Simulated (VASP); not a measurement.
```
W
1.0
     3.09459    0.00000    0.00000
     0.00000    0.00000   -4.40514
     0.00000   10.00242    0.00000
W
8
Direct
  0.00000 0.00012 0.86684
  0.50000 0.00012 0.36684
  0.00000 0.49988 0.36684
  0.50000 0.49988 0.86684
  0.00000 0.99988 0.13316
  0.50000 0.99988 0.63316
  0.00000 0.50012 0.63316
  0.50000 0.50012 0.13316
```

Space group Fmmm (the symbol depends on the tolerance); a generated structure, not necessarily the stable one.

The calculation used Kohn-Sham DFT of a periodic cell, PBE, VASP PAW PBE potentials, recommended in VASP 6.6.1.

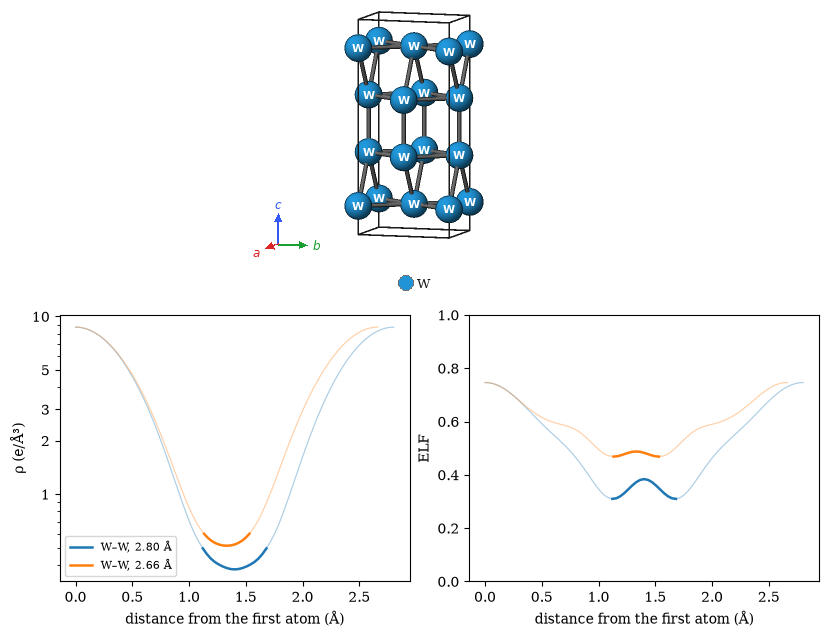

W. Valence pseudo-density and ELF along straight lines between neighbouring atoms. Thin, pale parts lie inside the atomic spheres. The structure is drawn too.

In a PAW calculation such maps are meaningful between the atoms, not at the nuclei.

**What can be read from the curves?**

W–W (2.80 Å): ρ at the midpoint is about 0.38 e/Å³; the ELF is about 0.40 at the midpoint.
W–W (2.66 Å): ρ is about 0.51 e/Å³ halfway; the ELF is about 0.50 at the midpoint.

Cost: the PBE single point behind this (4 atoms in its input) took 1.9 min of wall time on one MPI rank of Intel Xeon Platinum 8259CL (Skylake/Cascade Lake). Command: `mpirun -np 1 vasp_std > vasp.out`. The host was shared with other jobs.
